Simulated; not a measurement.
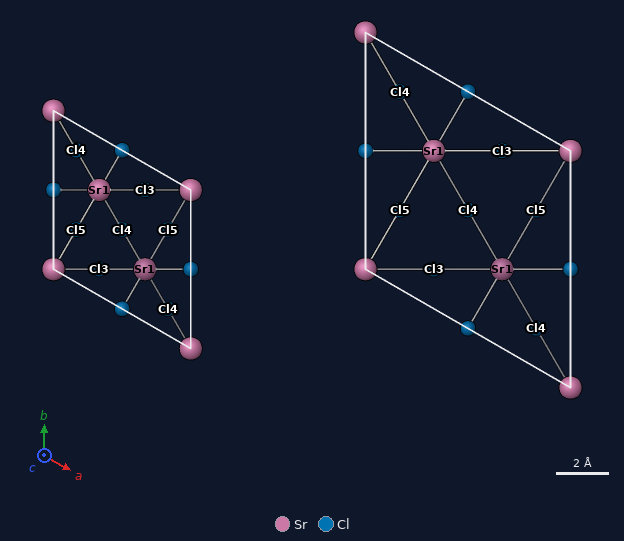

Two geometries of solid Sr2Cl3 (built on the random type) (coarse preliminary run), drawn at one scale. One is the start of a relaxation, the other its converged end. The picture is a ball-and-stick view of the conventional cell (3 times the calculation's cell), seen along the c axis. Lengths and directions refer to the drawn axes.

These are results of an electronic-structure code, DFT PBE, scalar-relativistic, plane waves, PAW, not measurements. (plane-wave cutoff 420 eV; k-point mesh 3 × 3 × 3; occupations gaussian; smearing width 0.1 eV; no spin polarisation; cell and atoms relaxed; force threshold 0.04 eV/Å; at most 70 steps)

### Which one is relaxed?

The right one is the relaxed one. Case: random cell with space group R-3m (No. 166). No atom moves by more than 0.005 Å relative to the cell. The drawn cell changes as follows: a = b 6.211 → 9.274 Å (+49.3 %), c 16.459 → 17.759 Å (+7.9 %); the volume changes by +140.6 %. Some distances before and after: Cl–Sr 1.920 → 2.778 Å. Among the angles between lasting bonds that change: Cl–Sr–Cl 108.0° → 113.2°. The space group stays R-3m (No. 166). The energy falls by 32.327 eV per cell of the calculation in 17 accepted moves (20 points after the start). Largest force component: 22 eV/Å at the start, 0.024 eV/Å at the end. Pressure: 67.52 GPa at the start and −0.04 GPa at the end. The line search rejected the trial step at point 16 of the run, counted from 0. The SCF was repeated twice at an unchanged geometry on a basis and grid sized afresh for the cell, which shifted the energy by 0.303 eV per cell of the calculation at most. The run took 47 s on 1 thread of Intel(R) Xeon(R) 6975P-C (Granite Rapids) (shared host), peak memory 0.62 GiB.

Limits of the set-up: an odd number of electrons was run without spin polarisation, which fails if the electron would localise.
